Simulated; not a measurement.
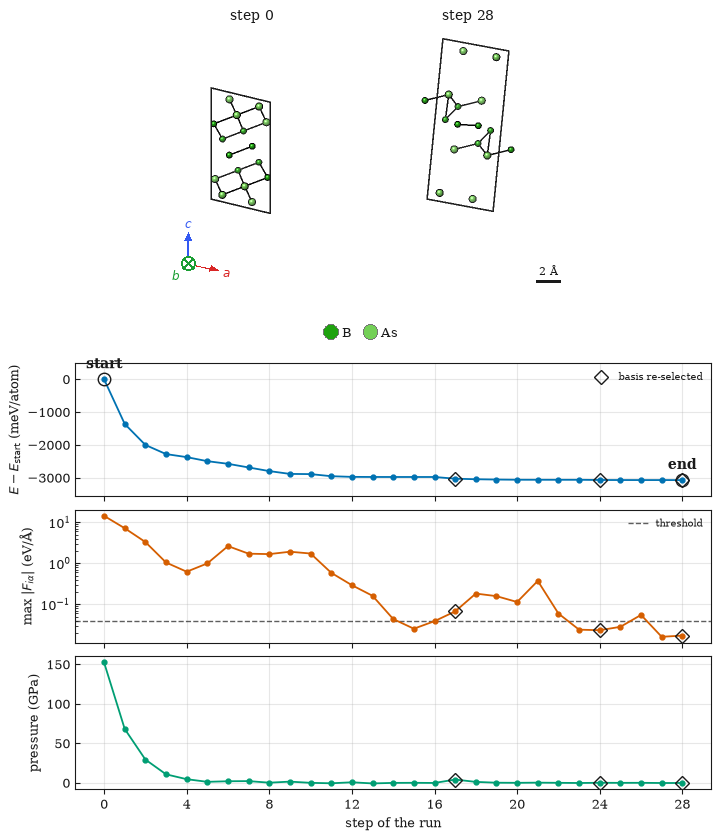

First and last geometry of a relaxation of a crystal of BAs (a generated structure, set up in C2) (coarse preliminary run), with the history of the run. A ball-and-stick model of the conventional cell (2 times the calculation's cell), seen along the b axis. Lengths and directions refer to the drawn axes.

The calculation used DFT PBE, scalar-relativistic, plane waves, PAW. Settings: plane-wave cutoff 420 eV; k-point mesh 6 × 6 × 2; occupations gaussian; smearing width 0.1 eV; no spin polarisation; cell and atoms relaxed; force threshold 0.04 eV/Å; at most 70 steps.

Did the run converge, and what did it change?

Answer. It converged. Over 25 accepted moves (28 points after the start) the energy falls by 3067 meV per atom. The largest force component goes from 14 to 0.017 eV/Å. The pressure goes from 152.51 to −0.01 GPa. At 3 points the geometry stayed and the basis and grid were re-selected for the new cell (energy shift of 51.4 meV per atom at most each time). The largest moves relative to the cell, 2.45 Å, are those of As atoms. Largest moves by element: As 2.45 Å, B 1.65 Å. Cell: a 5.270 → 5.796 Å (+10.0 %), b 2.867 → 3.426 Å (+19.5 %), c 9.600 → 13.912 Å (+44.9 %), β 103.6° → 94.9°. Volume +95.3 %. Near-neighbour distances that change, for instance: As–As 2.852 → 6.225 Å, As–As 2.858 → 6.118 Å, As–As 2.070 → 5.229 Å, As–As 2.985 → 5.393 Å. New near contacts form: B–B (2.80 → 1.79 Å). Near contacts open: As–As (2.07 → 4.40 Å), As–As (2.07 → 5.23 Å), As–As (2.08 → 4.24 Å). Bond angles that change, for instance: B–B–B 179.4° → 125.0°, B–B–As 178.8° → 137.8°, B–B–As 89.1° → 116.0°. The space group stays C2 (No. 5).

```tsv
step	E − E(0), meV/atom	largest force component, eV/Å	pressure, GPa	volume, Å³/atom	note
0	0.00	14.3665	152.51	8.809	
1	-1358.77	7.1736	68.32	10.078	
2	-1997.44	3.3092	29.67	11.022	
3	-2275.46	1.0485	10.97	11.709	
4	-2367.82	0.6254	4.79	12.044	
5	-2491.04	0.9963	1.45	12.384	
6	-2571.28	2.6314	2.19	12.670	
7	-2682.57	1.7192	2.37	12.891	
8	-2793.23	1.6796	0.37	13.139	
9	-2878.93	1.9193	1.71	13.526	
10	-2884.89	1.7355	0.18	14.280	
11	-2948.57	0.5874	-0.39	14.208	
12	-2968.95	0.2933	0.87	13.957	
13	-2971.83	0.1616	-0.56	14.070	
14	-2972.30	0.0439	0.11	14.036	
15	-2972.47	0.0255	0.21	14.023	
16	-2972.57	0.0389	0.03	14.049	
17	-3023.94	0.0674	4.31	14.049	same geometry, new basis
18	-3041.19	0.1833	1.38	14.905	
19	-3050.54	0.1585	0.33	15.469	
20	-3056.45	0.1142	0.20	15.885	
21	-3057.22	0.3731	0.42	16.333	
22	-3057.98	0.0597	0.20	16.261	
23	-3057.98	0.0242	-0.02	16.301	
24	-3063.85	0.0234	0.25	16.301	same geometry, new basis
25	-3065.24	0.0283	0.16	16.623	
26	-3065.89	0.0553	0.20	17.091	
27	-3065.93	0.0162	-0.03	17.203	
28	-3066.94	0.0173	-0.01	17.203	same geometry, new basis
```

The PBE cell relaxation behind this (8 atoms in its input) took 6.3 min of wall time on one thread of Arm Neoverse V1, with a peak memory of 0.41 GiB. Launch command: `dft run input.yaml --threads 1 --pin off --max-ram 2560MiB --backend cpu --events-out ev --progress --plain --runs-dir out`. The host was shared with other jobs. The program was a development build.
